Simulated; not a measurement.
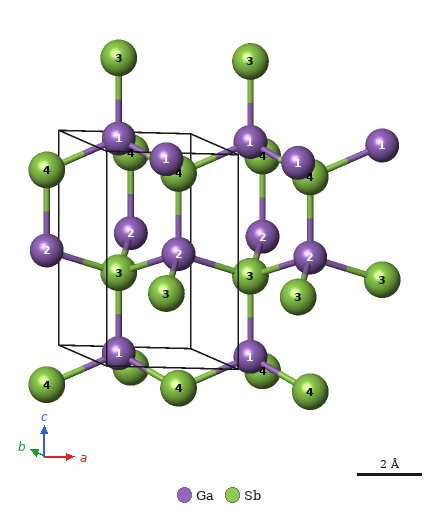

Crystalline GaSb (built on the wurtzite type), before the relaxation. Style: ball-and-stick. Shown: the cell of the calculation, repeated 2 × 1 × 1 with one cell outlined, slightly off an axis.

The calculation used DFT, PBE, plane waves, PAW.

The input:
```yaml
crystal:
  lattice:
    - [4.2268395001, 0.0, 0.0]
    - [-2.1134197501, 3.6605503848, 0.0]
    - [0.0, 0.0, 6.9024289037]
  atoms:
    - { symbol: Ga, position: [0.3333333333, 0.6666666667, 0.0] }
    - { symbol: Ga, position: [0.6666666667, 0.3333333333, 0.5] }
    - { symbol: Sb, position: [0.3333333333, 0.6666666667, 0.375] }
    - { symbol: Sb, position: [0.6666666667, 0.3333333333, 0.875] }
kpoints:
  mp_grid: { grid: [6, 6, 4] }
hamiltonian:
  xc: pbe
scf:
  occupations: { method: fermi_dirac, width: 0.02 }
relax:
  f_tol: 0.005
  cell: {}
```

Command:
```bash
dft run input.yaml --threads 2 --pin off --max-ram 2211MiB --backend cpu --events-out ev --progress --plain --runs-dir out
```

Question: Where does the relaxation end?

Answer: The energy falls by 62.9 meV per atom in 3 accepted moves (4 points after the start). The largest force component goes from 0.014 to 0.0012 eV/Å. Pressure: 6.79 GPa at the start and −0.01 GPa at the end. The SCF was repeated once at an unchanged geometry on a basis and grid sized afresh for the cell, which shifted the energy by 0.7 meV per atom at most. No atom moves by more than 0.005 Å relative to the cell. The drawn cell changes as follows: a = b 4.227 → 4.384 Å (+3.7 %), c 6.902 → 7.216 Å (+4.5 %); the volume changes by +12.5 %. Near-neighbour distances that change, for instance: Ga1–Sb3 2.588 → 2.699 Å, Ga1–Sb4 2.588 → 2.689 Å. The space group stays P6_3mc (No. 186).

Step by step:

```csv
step,"E − E(0), meV/atom","largest force component, eV/Å","pressure, GPa","volume, Å³/atom",note
0,0.00,0.0141,6.79,26.700,
1,-62.04,0.0170,-0.23,30.177,
2,-62.18,0.0154,-0.04,30.054,
3,-62.22,0.0012,0.00,30.025,
4,-62.87,0.0012,-0.01,30.025,"same geometry, new basis"
```

Final geometry:

```
Ga Sb
1.0
     4.38387    0.00000    0.00000
    -2.19194    3.79655    0.00000
     0.00000    0.00000    7.21605
Ga Sb
2 2
Cartesian
  0.0000 2.5310 0.0034
  2.1919 1.2655 3.6115
  0.0000 2.5310 2.7026
  2.1919 1.2655 6.3106
```

The end point in the same view:

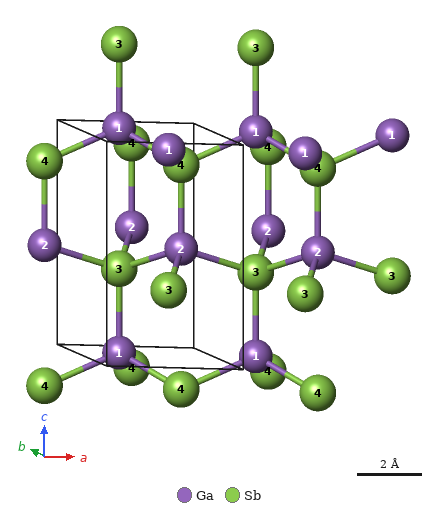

Timing: the PBE relaxation behind this (4 atoms in its input) took 29 s (wall time) on 2 threads of Arm Neoverse N1, with a peak memory of 0.39 GiB. The host was shared, so the time is rough. The program was a development build.
